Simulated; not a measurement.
## Electronic structure of CaO in real space

The calculation's input:

```
crystal:
  lattice:
    - [2.8344, 0.0, 0.0]
    - [0.0, 2.8344, 0.0]
    - [0.0, 0.0, 2.8344]
  atoms:
    - { symbol: Ca, position: [0.0, 0.0, 0.0] }
    - { symbol: O, position: [0.5, 0.5, 0.5] }
basis:
  ecutwfc: 420
kpoints:
  mp_grid: { grid: [8, 8, 8] }
hamiltonian:
  xc: pbesol
scf:
  occupations: { method: gaussian, width: 0.02 }
output:
  forces: true
  stress: true
  eigenvalues: true
  write_density: true
  write_potential: true
  elf: true
  volumetric_format: npy
```

Run with:

```sh
dft run input.yaml --threads 1 --pin off --max-ram 1228MiB --backend cpu --events-out ev --progress --plain --runs-dir out
```

Below, planes, directions and counts refer to the conventional cell (a = 2.83 Å, b = 2.83 Å, c = 2.83 Å, α = 90.00°, β = 90.00°, γ = 90.00°).

Space group Pm-3m; a generated structure, not necessarily the stable one; changed on purpose from its base cell (volume × 0.944 of the coarse rest volume); computed pressure about 8 GPa in this cell.

These are results of an electronic-structure code, DFT PBEsol, scalar-relativistic, plane waves, PAW, not measurements.

Core electrons are frozen (PAW), and the valence fields are smoothed inside the atomic spheres.

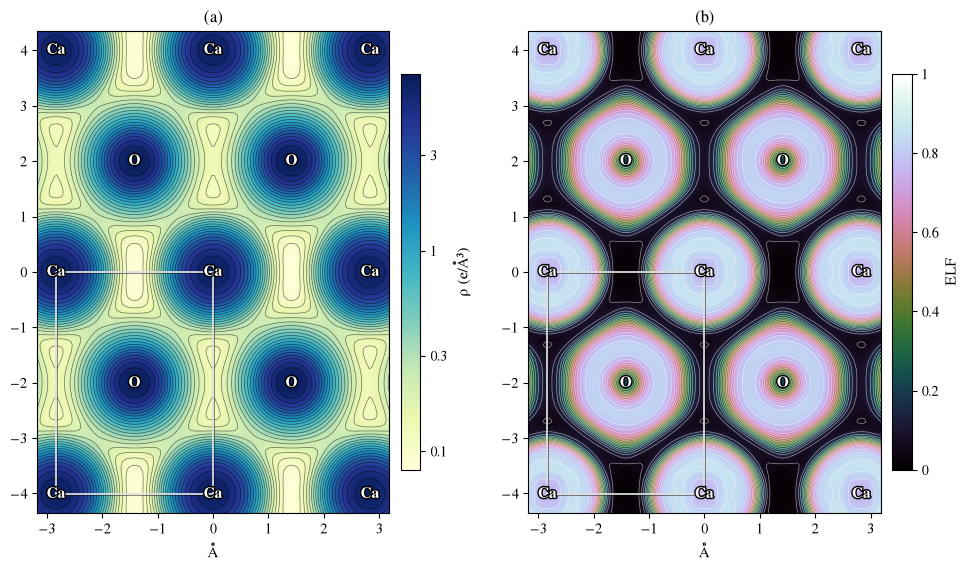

Figure 1. (a) valence electron density; (b) electron localisation function on the (011) plane of the conventional cell.

> Read the bonding off the picture.

The plane passes through Ca and O nuclei. Ca–O (2.45 Å): ρ at the midpoint is about 0.24 e/Å³; the ELF is about 0.10 at the midpoint: an ionic contact with no shared pair. Between the atoms the lowest density in this plane is 0.08 e/Å³. The features right at Ca lie inside the PAW spheres, where the map follows smoothed inner orbitals and isn't to be read closely.

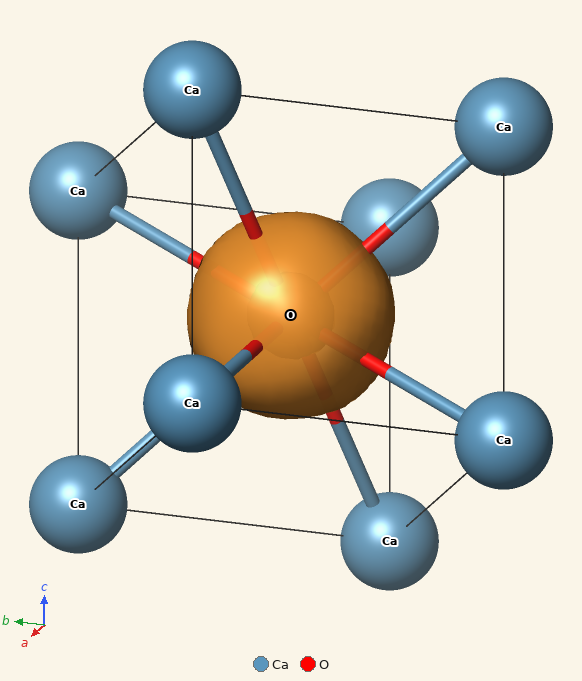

Figure 2. Isosurface of the electron localisation function at 0.7 (orange), seen at an oblique angle. Core shells and regions of very low density are left out. Sticks mark near contacts.

> Describe the localisation domains.

The surface consists of one region wrapped around O (its valence shell), counted in one cell of 2 atoms. Regions shared between cells count once.

> Does the calculation make it a metal, or give it a gap?

It is gapped, with a Kohn–Sham gap of 2.7 eV on the k-point mesh, an upper bound to the gap of this method.

Run time: the PBEsol single point behind this (2 atoms in its input) took 1.1 s of wall time on one thread of Arm Neoverse V2, with a peak memory of 0.25 GiB. The host was shared, so the time is rough. The program was a development build.
